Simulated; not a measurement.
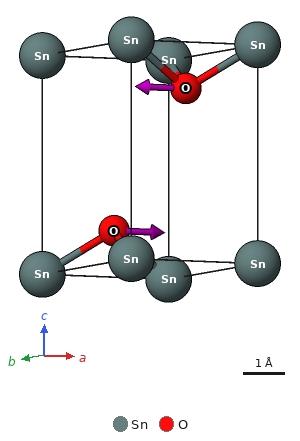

One vibrational mode of solid SnO$_{2}$ (a generated structure) at the zone centre. The purple arrows are the displacements of the atoms (eigenvector over the root of the mass), of arbitrary overall length and sign. The picture is a ball-and-stick view of the cell of the calculation, seen from a free direction.

The calculation used an electronic-structure code, DFT PBE, scalar-relativistic, plane waves, PAW.

The input:
```yaml
crystal:
  lattice:
    - [3.227973943, 0.0, 0.0]
    - [-1.6139869715, 2.7955074374, 0.0]
    - [0.0, 0.0, 5.5218884733]
  atoms:
    - { symbol: Sn, position: [0.0, 0.0, 0.0] }
    - { symbol: O, position: [0.3333333333, 0.6666666667, 0.1832040066] }
    - { symbol: O, position: [0.6666666667, 0.3333333333, 0.8167959934] }
basis:
  ecutwfc: 420
kpoints:
  mp_grid: { grid: [12, 12, 6] }
hamiltonian:
  xc: pbe
scf:
  occupations: { method: fixed }
output:
  eigenvalues: true
phonons:
  method: dfpt
  dielectric: true
  rigid_motions: translations
  eigenvectors: true
  qmesh: [3, 3, 1]
  temperatures: { t_max: 1000, t_step: 100 }
  qpath:
    path:
      - [[0.0, 0.0, 0.0], [0.5, 0.0, 0.0], [0.33333333, 0.33333333, 0.0], [0.0, 0.0, 0.0], [0.0, 0.0, 0.5], [0.5, 0.0, 0.5], [0.33333333, 0.33333333, 0.5], [0.0, 0.0, 0.5]]
      - [[0.5, 0.0, 0.5], [0.5, 0.0, 0.0]]
      - [[0.33333333, 0.33333333, 0.5], [0.33333333, 0.33333333, 0.0]]
    npoints: 8
```

Launched with:
```bash
dft run input.yaml --threads 1 --pin off --max-ram 2560MiB --backend cpu --events-out ev --progress --plain --runs-dir out
```

Frequencies are those without the non-analytic (LO–TO) term.

### Describe the mode and give its frequency.

This is the E_g mode (doubly degenerate; one member of the set is drawn) at 430 cm⁻¹, optical level 2 of 4, counted from below, Raman-active by symmetry. The Sn atoms stay at rest; atoms of one kind move against one another, with no net shift of their sublattice; it stretches short O–Sn bonds (2.12 Å).

Limits of the set-up: without a dispersion correction the spacing of layers or molecules that only dispersion holds together is unreliable.

Time and hardware: a run of the PBE phonon calculation behind this took 7.8 min of wall time on one thread of Arm Neoverse V2, with a peak memory of 1.3 GiB. The host was shared, and the program was a development build.
